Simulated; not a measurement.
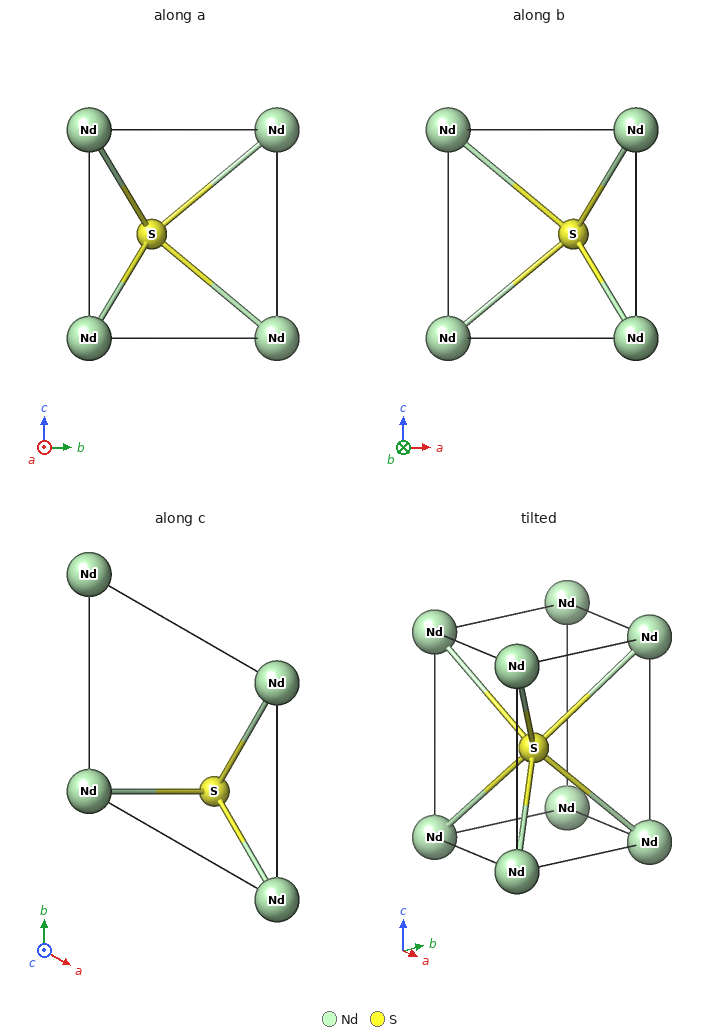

The crystal in a ball-and-stick representation, seen along the a axis, along the b axis, along the c axis and slightly off an axis. The wireframe shows the conventional unit cell.

Lattice parameters: a = 3.915 Å, b = 3.915 Å, c = 3.763 Å, α = 90.00°, β = 90.00°, γ = 120.00°.

Set out the cell and atoms as a table of Wyckoff sites.

Space group P-6m2 (No. 187).
```csv
atom,site,x,y,z
Nd,1a,0.0000,0.0000,0.0000
S,1f,0.6667,0.3333,0.5000
```

It goes back to a structure type filled with these elements by a generator (whether the compound takes this form wasn't checked). Earlier steps of the study, as a rule a relaxation of our own, may have changed the cell and positions, so they can lie some per cent off the listed ones. It was set up as input for a calculation with the program.

The r2SCAN single point behind this (4 atoms in its input) was stopped at its time limit after 6.5 min of wall time on 2 threads of Arm Neoverse V1, with a peak memory of 2 GiB. The host was shared, and the program was a development build.
